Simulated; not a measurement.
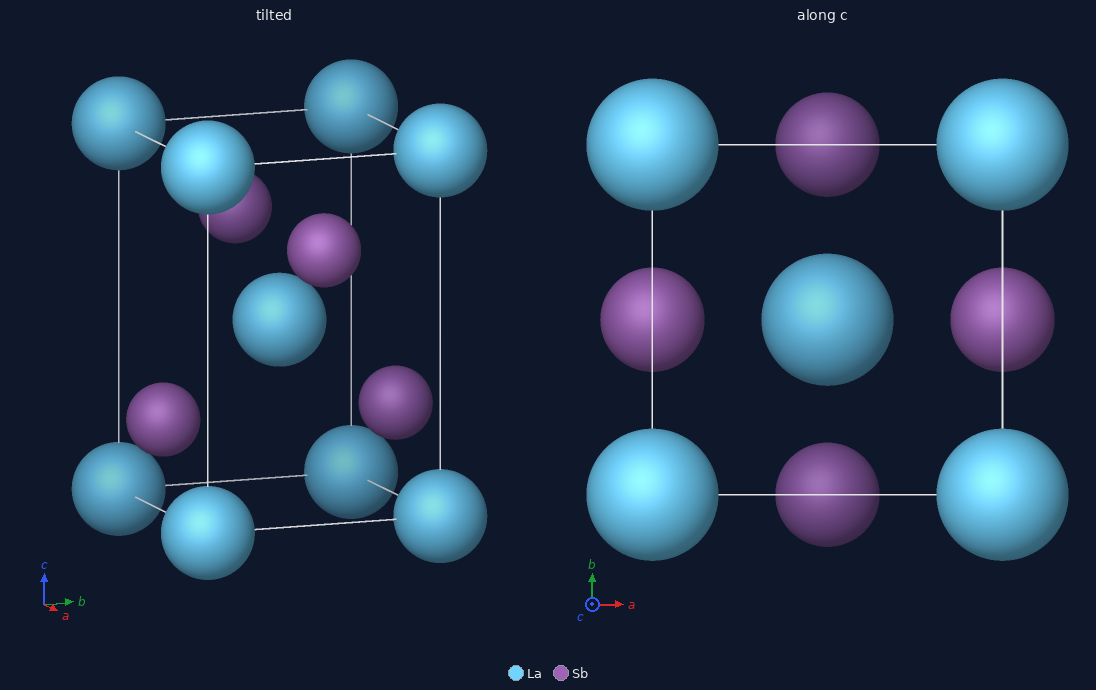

Spheres-only representation of a periodic structure, projected slightly off an axis and along the c axis. The lines enclose the conventional unit cell; boundary atoms appear with their images.

LaSb, space group I-4m2 (No. 119), a = 5.14 Å, b = 5.14 Å, c = 7.69 Å, α = 90.00°, β = 90.00°, γ = 90.00°.

Results below were computed with DFT, r2SCAN, plane waves, PAW; the settings were 500 eV cutoff, k-points about 0.24 Å⁻¹ apart, no spin polarisation.

Is the electronic structure metallic or gapped?

Answer. A semiconductor at this level, with a gap of 1.50 eV, indirect, though the smallest direct gap is only 7 meV larger.

What is the pressure at this volume?

Answer. The computed pressure is -1.8 GPa (stretched: it would shrink).

Starting structure: a structure type filled with these elements by a generator (whether the compound takes this form wasn't checked). The cell was then strained or its atoms displaced on purpose. An electronic-structure calculation with the program was run on it.

Cost: the r2SCAN single point behind this (2 atoms in its input) needed 9.8 s of wall time on 4 threads (processor not recorded). The command was `dft run input.yaml --threads 4 --pin off --max-ram 3686MiB --backend cpu --events-out ev --progress --plain --runs-dir out`. The program was a development build.
